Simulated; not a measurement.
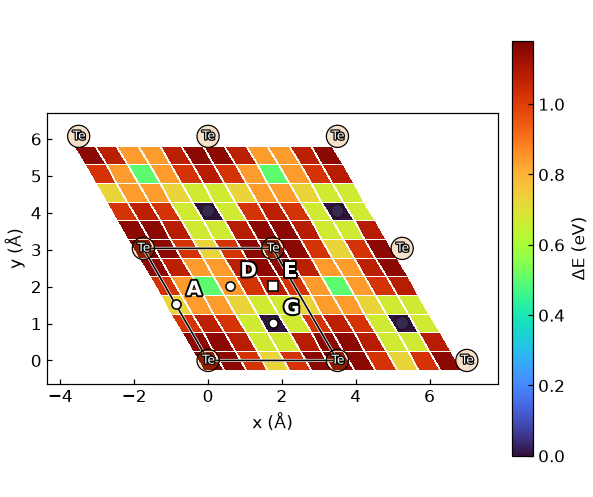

C on a two-dimensional sheet of Te₂Mo of the 1H type (3 atoms of substrate and one adsorbate in a 1 × 1 cell). C is moved over the surface cell; relaxed at each place: the height of the adsorbate's atoms; substrate rigid; the origin of the map has the adsorbate above Te2. Places are given modulo a cell vector. The map is drawn in real space over the plane of the surface. The grid has 6 × 6 points; 10 points were computed and 26 follow by symmetry. All energies are given in eV relative to the lowest grid point. Energies and slopes of some neighbouring points disagree (a jump in structure or state, or too coarse a mesh). The magnetic moment jumps between some neighbouring points. With one adsorbate in each 1 × 1 cell, its nearest image is 3.5 Å away, so neighbouring adsorbates interact. These are results of DFT PBE+D3(BJ), scalar-relativistic, plane waves, PAW, not measurements. Settings: cutoff 420 eV, k-mesh 9×9×1, gaussian smearing 0.05 eV, spin-polarised.

In the figure: one coloured cell a grid point, labelled circles for the atoms of the top layer and small ones for the second layer, the outline of one cell of the 2 × 2 shown, lettered points.

**Is E the lowest point of the computed grid?**

No. E lies 1.09 eV above the lowest grid point, which is at a threefold hollow over a second-layer Mo atom, (4/6, 2/6) of the cell vectors.

**Rank the lettered points by energy, lowest first.**

G (0.00 eV), A (0.72 eV), D (0.84 eV), E (1.09 eV).

PAW datasets: the set soft_1.

Timing: the run behind this (4 atoms in its input) took 12 min of wall time on 2 threads of Arm Neoverse V2. Launch command: `dft run input.yaml --threads 2 --pin off --max-ram 6144MiB --backend cpu --events-out ev --progress --plain --runs-dir out`. The host was shared, and the program was a development build.
